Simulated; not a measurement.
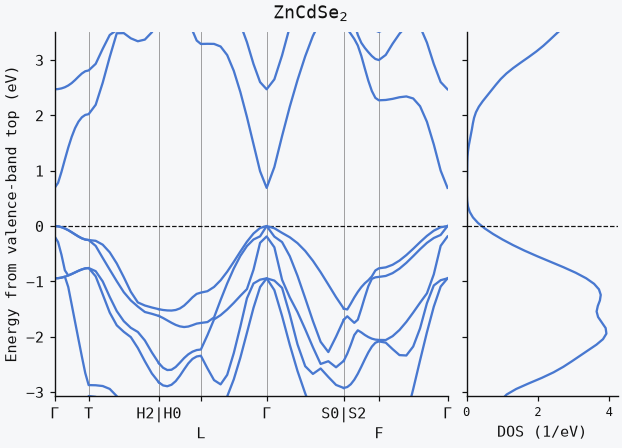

Band structure and density of states. Energies are counted from the top of the valence band. The DOS curve is built from the levels of the k mesh with Gaussians 0.55 eV wide, which also blur the band edges; ripples of that width can come from the mesh.

What lattice type does the k path imply?

Answer. A rhombohedral lattice: the path Γ–T–H2|H0–L–Γ–S0|S2–F–Γ runs through the special points of its Brillouin zone.

Structure: ZnCdSe2 (ordered alloy on zincblende lattice), space group R3m (No. 160), 4 atoms in the primitive cell, relaxed with r2SCAN; a = 4.159 Å, c = 20.590 Å (hexagonal axes).

Level of theory: PBE, built-in PAW set, no spin polarisation, no spin-orbit coupling, 8×8×8 k mesh, 420 eV cutoff, Fermi-Dirac smearing of 0.02 eV.

Metal, semiconductor or insulator, and what is the gap?

Answer. A semiconductor. The gap along this path is 0.69 eV and direct: both edges lie at Γ.

What are the direct gaps at L, T and F?

Answer. The direct gaps are 4.49 eV at L, 2.27 eV at T and 3.04 eV at F.

How many bands meet at the valence-band top?

Answer. Two bands meet at the valence-band top at Γ: it is doubly degenerate (spin aside). The next level lies only 0.19 eV lower.

Spin-orbit coupling is left out, which matters for Se. LDA, GGA and most meta-GGA functionals understate gaps. The cell was built by a generator and needn't be a form met in nature. In reduced coordinates of the cell that was run, L is (0.5, 0, 0) and F is (0.5, 0.5, 0).

Cost: the PBE band structure behind this (4 atoms in its input) took 17 s of wall time on 2 threads of Arm Neoverse V2, with a peak memory of 0.52 GiB. Command: `dft run input.yaml --threads 2 --pin off --max-ram 2211MiB --backend cpu --events-out ev --progress --plain --runs-dir out`. The host was shared, and the program was a development build.
